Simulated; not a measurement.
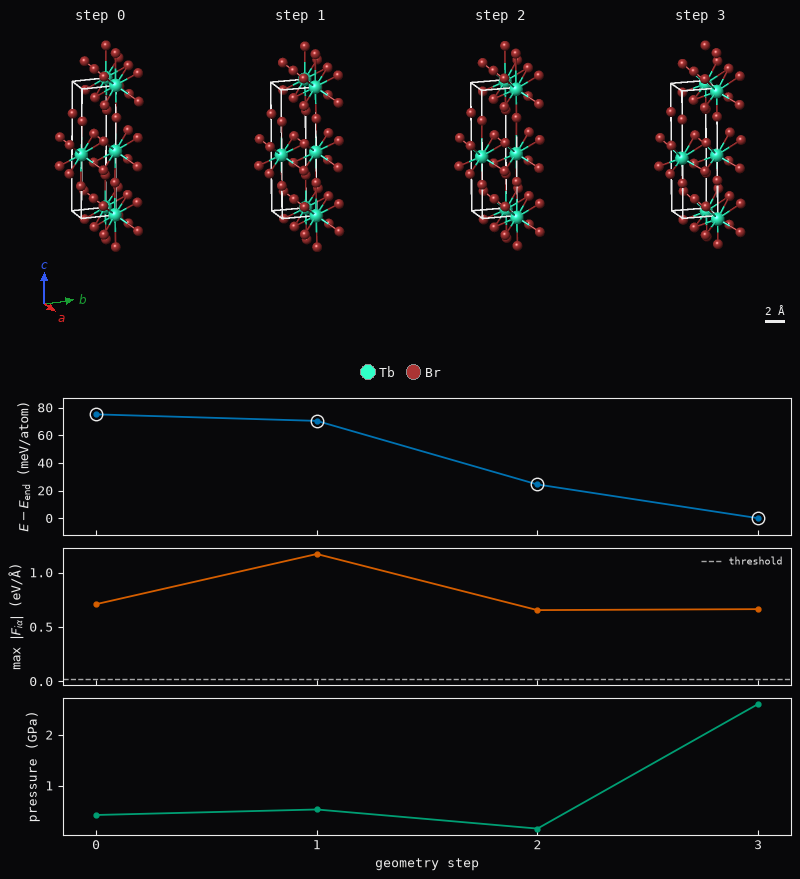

Frames of a relaxation of a crystal of TbBr$_{3}$ (a generated structure, set up in P1) (coarse preliminary run), marked on the history of the run. Style: ball-and-stick. Shown: the cell of the calculation, slightly off an axis.

Theory: DFT PBE, scalar-relativistic, plane waves, PAW; 4f electrons in the core of a trivalent norm-conserving potential. (plane-wave cutoff 690 eV; k-point mesh 6 × 6 × 2; occupations gaussian; smearing width 0.2 eV; no spin polarisation; cell and atoms relaxed; force threshold 0.025 eV/Å; at most 60 steps)

What happens along the run?

Answer. The run was cut off at its time limit before it had confirmed the relaxation, so the last structure need not be the relaxed one. The largest move relative to the cell is that of a Tb atom, 0.40 Å along [−1 1 −2]. By element the largest moves are Tb 0.40 Å, Br 0.40 Å. The volume changes by +2.8 %, with a 3.776 → 3.887 Å (+2.9 %), b 3.824 → 3.864 Å (+1.0 %), c 14.191 → 14.017 Å (−1.2 %), α 88.4° → 90.1°, β 88.9° → 88.1°, γ 92.6° → 88.7°. Among the contacts that change: Br–Tb 3.556 → 2.743 Å, Br–Tb 3.552 → 4.230 Å, Br–Tb 3.424 → 2.753 Å, Br–Tb 3.666 → 4.298 Å. Bond angles that change, for instance: Tb–Br–Tb 117.6° → 133.7°, Tb–Br–Tb 121.3° → 134.1°, Tb–Br–Tb 120.0° → 132.8°. The space group stays P1 (No. 1). The energy falls by 75.1 meV per atom in 3 geometry steps. Largest force component: 0.71 eV/Å at the start, 0.66 eV/Å at the end. Pressure: 0.42 GPa at the start and 2.60 GPa at the end. From step 0 to 1: a Br atom moves most (0.18 Å), volume +1.7 %, energy −4.7 meV per atom. From step 1 to 2: a Tb atom moves most (0.20 Å), volume +0.4 %, energy −46.0 meV per atom. From step 2 to 3: a Tb atom moves most (0.19 Å), volume +0.7 %, energy −24.4 meV per atom.

```csv
step,"E − E(0), meV/atom","largest force component, eV/Å","pressure, GPa","volume, Å³/atom"
0,0.00,0.7090,0.42,25.578
1,-4.71,1.1702,0.53,26.001
2,-50.69,0.6543,0.16,26.111
3,-75.06,0.6633,2.60,26.295
```

Run time: the PBE cell relaxation behind this (8 atoms in its input) was stopped at its time limit after 9.3 min of wall time on one thread of Arm Neoverse N1, with a peak memory of 0.79 GiB. Launch command: `dft run input.yaml --threads 1 --pin off --max-ram 2560MiB --backend cpu --events-out ev --progress --plain --runs-dir out`. The host was shared, so the time is rough. The program was a development build.
